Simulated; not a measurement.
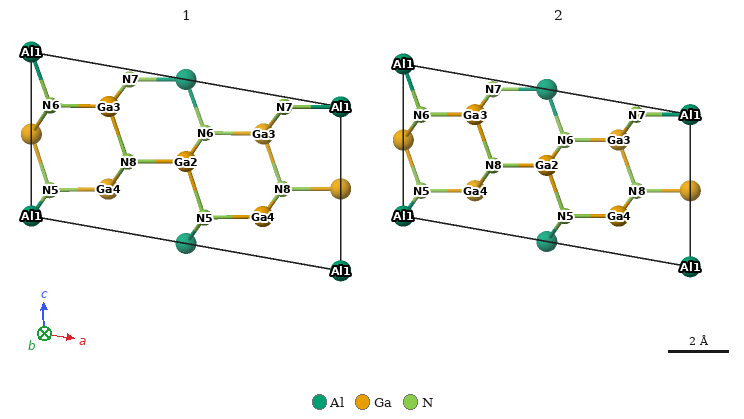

Two geometries of a crystal of AlGa₃N₄ (a generated structure, set up in Cm), drawn at one scale. One is the start of a relaxation, the other its converged end. Style: ball-and-stick. Shown: the conventional cell (2 times the calculation's cell), along the b axis. Lengths and directions refer to the drawn axes.

All numbers below come from DFT, PBE, plane waves, PAW. Settings: plane-wave cutoff 420 eV; k-point mesh 8 × 8 × 4; occupations fermi dirac; smearing width 0.02 eV; no spin polarisation; cell and atoms relaxed; force threshold 0.005 eV/Å.

Q: Which one is relaxed?

A: Structure 1 is the relaxed one. After 7 accepted moves (9 points after the start) the energy has fallen by 400 meV per atom. Largest force component: 1.7 eV/Å at the start, 0.0016 eV/Å at the end. The pressure goes from 65.12 to 0.01 GPa. At 2 points the geometry stayed and the basis and grid were re-selected for the new cell (energy shift of 19.8 meV per atom at most each time). N5 moves most relative to the cell: 0.058 Å along [−1 0 −3]. By element the largest moves are N 0.058 Å, Ga 0.018 Å, Al 0.004 Å. The volume changes by +25.2 %, with a 9.815 → 10.582 Å (+7.8 %), b 2.959 → 3.191 Å (+7.8 %), c 5.126 → 5.524 Å (+7.8 %). Some distances before and after: Ga2–N5 1.812 → 1.984 Å, Ga2–N6 1.812 → 1.973 Å, Ga3–N7 1.812 → 1.964 Å, Al1–N5 1.812 → 1.919 Å. Bond angles that change, for instance: Al1–N5–Al1 109.5° → 112.5°, N5–Al1–N5 109.5° → 112.5°, Ga2–N5–Ga4 109.5° → 107.1°. The space group stays Cm (No. 8). Cost: 61 s on 4 threads of Arm Neoverse V1 (shared host), peak memory 0.53 GiB.
